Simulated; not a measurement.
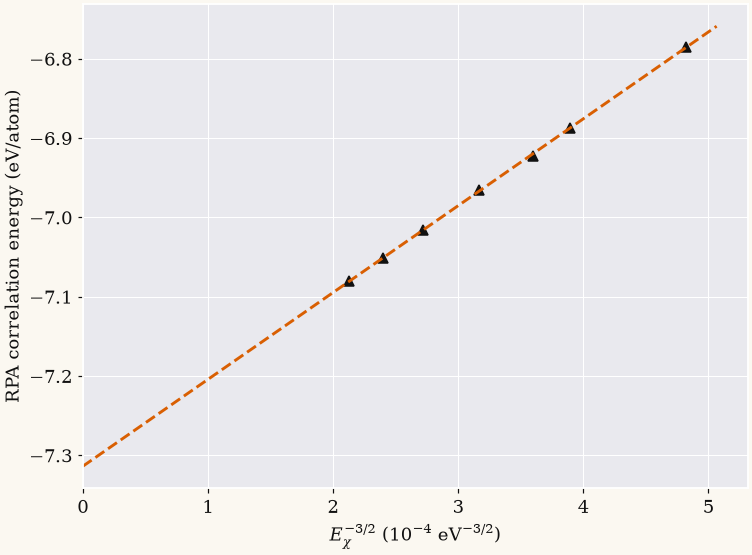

RPA correlation energy at response cutoffs from 163 to 281 eV.
- system: SiC (P1, 2 atoms in the cell)
- method: RPA correlation and exact exchange on PBE orbitals, JTH PAW set (unnamed-code-dev); cutoff 700 eV, 120 empty bands, 2×2×2 k-mesh

What is the value at infinite cutoff, and how much is still missing at the largest one?

About −7.31 eV per atom by a fit through all points (−7.30 from the last two alone), at the number of bands used. The largest cutoff gives −7.08, so about 230 meV per atom (3.2 %) is still missing. The error falls as the cutoff to the power −3/2, which is why the points lie on a line here.
